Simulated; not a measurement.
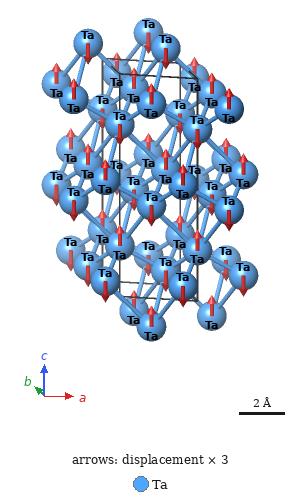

This is a relaxation of solid Ta (built on the grey arsenic (A7)_166 type) (coarse preliminary run). The starting structure is drawn; red arrows show the displacements (the part carried along by the change of the cell is left out), magnified 3 times.

The picture is a ball-and-stick view of the conventional cell (3 times the calculation's cell), seen slightly off an axis. Lengths and directions refer to the drawn axes.

Case: grey arsenic (A7) type (R-3m, No. 166).

The calculation used DFT PBEsol, scalar-relativistic, plane waves, PAW. (plane-wave cutoff 420 eV; k-point mesh 6 × 6 × 6; occupations gaussian; smearing width 0.1 eV; no spin polarisation; cell and atoms relaxed; force threshold 0.04 eV/Å; at most 70 steps)

> What happened in the run?

The energy falls by 3.358 eV per cell of the calculation in 14 accepted moves (16 points after the start). The largest force component goes from 6.8 to 0.00032 eV/Å. The pressure goes from 14.39 to 0.02 GPa. At 2 points the geometry stayed and the basis and grid were re-selected for the new cell (energy shift of 19.5 meV per cell of the calculation at most each time). The largest moves relative to the cell, 0.32 Å, are those of Ta atoms. The drawn cell changes as follows: a = b 3.638 → 2.969 Å (−18.4 %), c 10.118 → 14.337 Å (+41.7 %); the volume changes by −5.6 %. Near-neighbour distances that change, for instance: Ta–Ta 3.638 → 2.969 Å, Ta–Ta 2.435 → 2.941 Å, Ta–Ta 2.999 → 2.941 Å. Among the angles between lasting bonds that change: Ta–Ta–Ta 96.7° → 60.6°, Ta–Ta–Ta 93.4° → 119.4°, Ta–Ta–Ta 164.8° → 180.0°. The space group, which depends on the tolerance, stays R-3m (No. 166).

The PBEsol cell relaxation behind this (2 atoms in its input) needed 13 s (wall time) on one thread (processor not recorded). The program was a development build.
